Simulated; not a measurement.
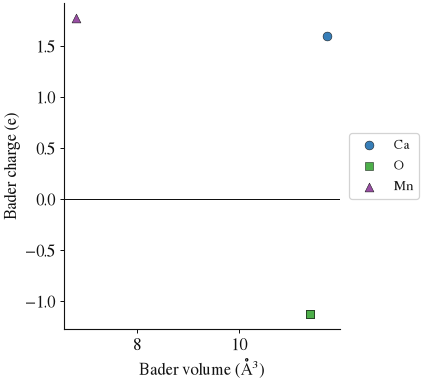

Bader charges of the atoms (positive: electrons lost), against the volumes of their basins. System: CaMnO3, space group Pm-3m, 5 atoms in the cell, a structure borrowed from another compound. Method: DFT with PBE, PAW plane waves, Ueff = 3.64 eV on Mn d, no spin polarisation, 5×5×5 k mesh, 420 eV cutoff.

The Bader charges are Mn +1.78 e, Ca +1.60 e and O −1.13 e. Summed over the cell, Mn gives up most (1.8 e) and O takes most (3.4 e). Ca has the largest basins, 11.7 Å³ on average, and Mn the smallest, 6.8 Å³.

This magnetic state lies 475 meV an atom above the lowest one found. The structure was built from a prototype or by substitution, so it need not be a known phase.

The run behind this (5 atoms in its input) needed 36 s (wall time) on one thread (processor not recorded). The program was a development build.
